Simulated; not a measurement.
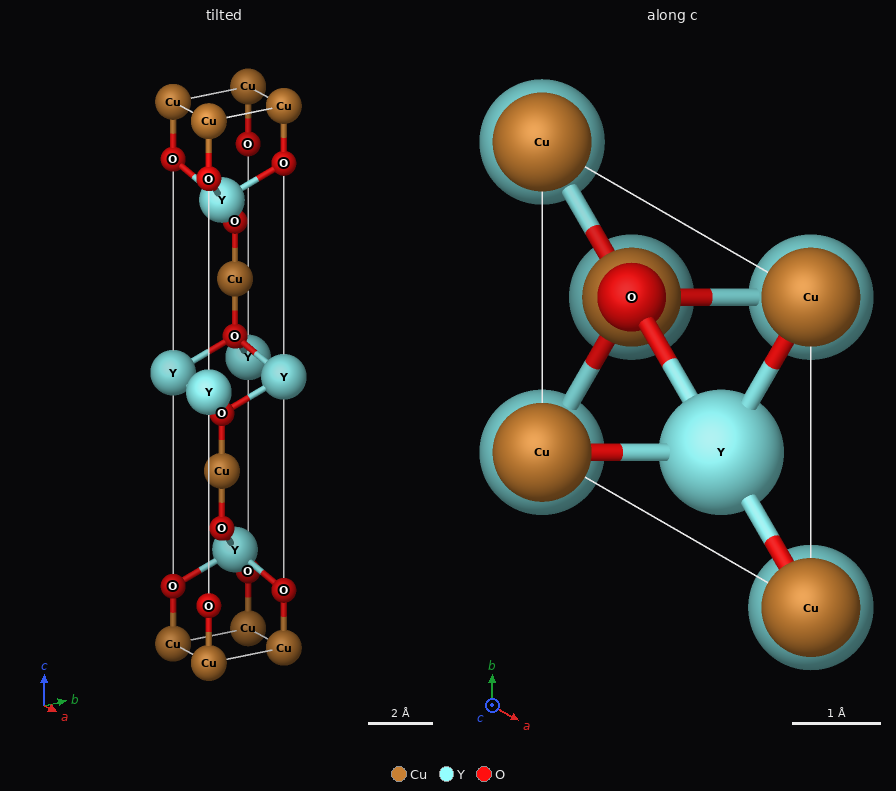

Ball-and-stick representation of a periodic structure, projected slightly off an axis and along the c axis. One conventional unit cell is outlined, and atoms on its boundary appear in each equivalent place.

YCuO2, delafossite (3R) type, space group R-3m (No. 166), a = 3.533 Å, b = 3.533 Å, c = 17.222 Å, α = 90.00°, β = 90.00°, γ = 120.00°. Origin of the cell: a structure type filled with these elements by a generator (whether the compound takes this form wasn't checked). The cell was then strained or its atoms displaced on purpose. The program was used for an electronic-structure calculation on it.

This one geometry was computed with an electronic-structure code (DFT, plane waves, PAW) at three levels of theory: r2SCAN, HSE06 and PBE. It was relaxed with r2SCAN and then strained.

**Which level gives the highest pressure at this volume, and what does that say about its equilibrium volume?**

Highest: PBE (0.6 GPa), which points to the largest equilibrium volume. Lowest, with the smallest volume: r2SCAN (-2.0 GPa) and HSE06 (-1.6 GPa). Levels within 0.5 GPa of each other can't be told apart.

**How does the band gap change with the level of theory?**

PBE: a gap of 2.67 eV, indirect; r2SCAN: a gap of 2.93 eV, indirect; HSE06: a gap of 3.95 eV, indirect.

**Collect the results in a table.**

| level | cutoff (eV) | k-mesh of the run's cell | gap (eV) | pressure (GPa) |
| --- | --- | --- | --- | --- |
| r2SCAN | 500 | 8×8×8 | 2.93 | -2.0 |
| HSE06 | 420 | 6×6×6 | 3.95 | -1.6 |
| PBE | 420 | 8×8×8 | 2.67 | 0.6 |

Gaps are taken on the k-mesh, the band path or extra points of each run.

Wall-clock times with 4 atoms in the input: PBE single point, 2.2 s; r2SCAN single point, 5.3 s; HSE06 single point, 1.9 min. They ran on 4 threads (processor not recorded). The times give a sense of scale, and aren't a controlled comparison. The program was a development build.
